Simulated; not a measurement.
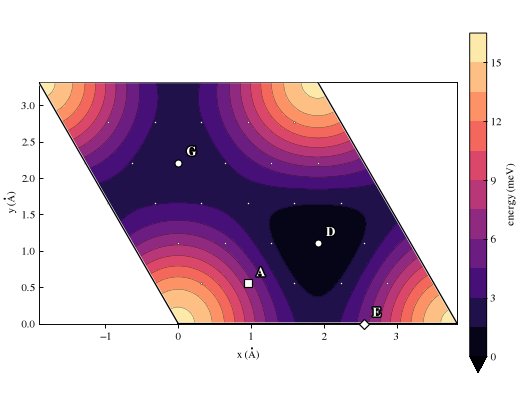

CO on a two-dimensional sheet of Te₂Pt of the 1H type (12 atoms of substrate and one adsorbate in a 2 × 2 cell). CO (O end down) is moved over the surface cell at a fixed height above a rigid substrate; the origin of the map has the adsorbate above Te5; the height is held at 3.70 Å. Places are given modulo a cell vector. The map is drawn in real space over the plane of the surface. Grid: 6 × 6 points; 10 points were computed and 26 follow by symmetry. Places are given in fractions of the 1 × 1 surface cell. Energies are in meV, from the lowest grid point. At a fixed height the lowest place need not be the adsorption site. Theory: DFT PBE+D3(BJ), scalar-relativistic, plane waves, PAW. Settings: cutoff 420 eV, k-mesh 6×6×1, gaussian smearing 0.1 eV, no spin polarisation.

In the figure: filled contours, dots at the grid points, the outline of one cell of the plane, lettered points. Between grid points the surface is interpolated.

Is A the lowest point of the computed grid?

Answer. No. A lies 6.6 meV above the lowest grid point, which is at a threefold hollow over a second-layer Pt atom, (4/6, 2/6) of the cell vectors.

What kind of point is each of A, D, E, G: minimum, saddle, maximum or slope?

Answer. A: on a slope; D: minimum; E: on a slope; G: minimum. (In these two coordinates alone; a stationary point may lie a little off the grid point.)

PAW datasets: the set soft_1.

A run of the calculation behind this (14 atoms in its input) took 22 min of wall time on 2 threads of Arm Neoverse V1. Launch command: `dft run input.yaml --threads 2 --pin off --max-ram 6144MiB --backend cpu --events-out ev --progress --plain --runs-dir out`. The host was shared, and the program was a development build.
